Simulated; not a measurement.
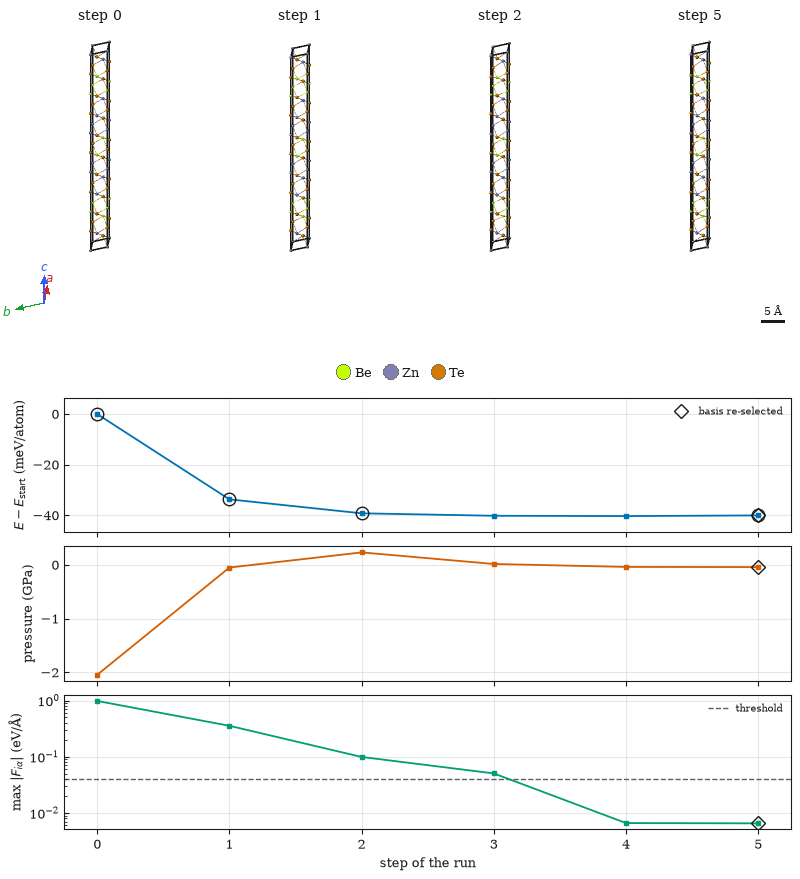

Frames of a relaxation of crystalline Be2Zn3Te5 (a generated structure, set up in R-3m) (coarse preliminary run), marked on the history of the run. Style: ball-and-stick. Shown: the conventional cell (3 times the calculation's cell), from a free direction. Lengths and directions refer to the drawn axes.

These are results of DFT PBE, scalar-relativistic, plane waves, PAW, not measurements. Set-up: plane-wave cutoff 420 eV; k-point mesh 6 × 6 × 6; occupations gaussian; smearing width 0.1 eV; no spin polarisation; cell and atoms relaxed; force threshold 0.04 eV/Å; at most 70 steps.

### Describe the path.

Over 4 accepted moves (5 points after the start) the energy falls by 40.0 meV per atom. The largest force component goes from 0.98 to 0.0065 eV/Å. Pressure: −2.04 GPa at the start and −0.04 GPa at the end. At 1 point the geometry stayed and the basis and grid were re-selected for the new cell (energy shift of 0.3 meV per atom at most each time). The largest moves relative to the cell, 0.31 Å, are those of Te atoms. Largest moves by element: Te 0.31 Å, Zn 0.09 Å, Be 0.02 Å. Cell: a = b 4.029 → 3.945 Å (−2.1 %), c 49.350 → 49.349 Å (0.0 %). Volume −4.2 %. Near-neighbour distances that change, for instance: Be–Te 2.849 → 2.648 Å, Te–Zn 2.849 → 2.948 Å, Be–Te 2.849 → 2.799 Å, Te–Zn 2.849 → 2.810 Å. Among the angles between lasting bonds that change: Be–Te–Zn 180.0° → 171.2°, Be–Te–Be 90.0° → 96.3°, Te–Be–Te 90.0° → 96.3°. The space group stays R-3m (No. 166). The run took 7.6 min on 1 thread of Intel(R) Xeon(R) Processor @ 2.50GHz (Skylake/Cascade Lake) (shared host), peak memory 0.74 GiB. From step 0 to 1: Te atoms move most (0.19 Å), volume −4.2 %, energy −33.7 meV per atom. From step 1 to 2: Te atoms move most (0.15 Å), volume −0.5 %, energy −5.5 meV per atom. From step 2 to 5: Zn atoms move most (0.05 Å), volume +0.5 %, energy −0.8 meV per atom.
